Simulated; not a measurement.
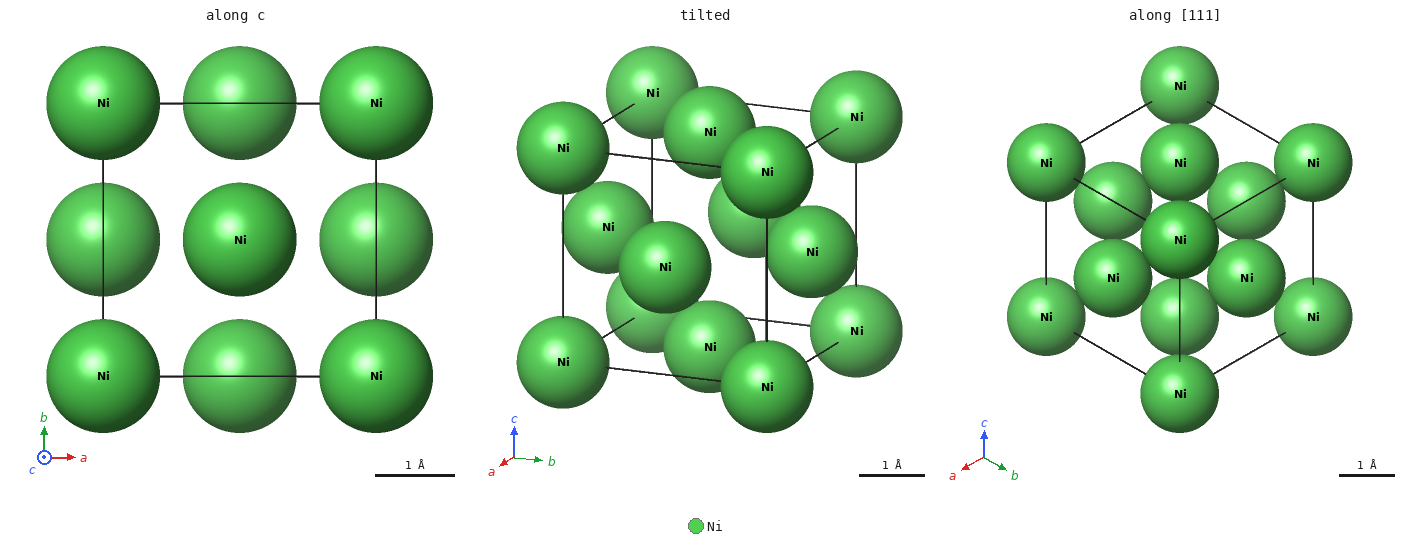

A spheres-only picture of a crystal structure, seen along the c axis, slightly off an axis and along [111]. Atoms at the boundary of the conventional unit cell (the box) are drawn once for each face, edge or corner they touch.

The lattice constants are a = 3.463 Å, b = 3.463 Å, c = 3.463 Å, α = 90.00°, β = 90.00°, γ = 90.00°.

> How many atoms count towards one cell?

4 (nickel), counting shared atoms by their share.

> Name the space group.

Fm-3m (No. 225), with Ni on 4a.

> Structure type?

Face-centred cubic (Cu type).

The model was built from the standard structure of this element. The cell was then set to another volume. It was run through an electronic-structure code as a DFT input.

Cost: a run of the r2SCAN single point behind this needed 14 s of wall time on 2 threads (processor not recorded). The program was a development build.
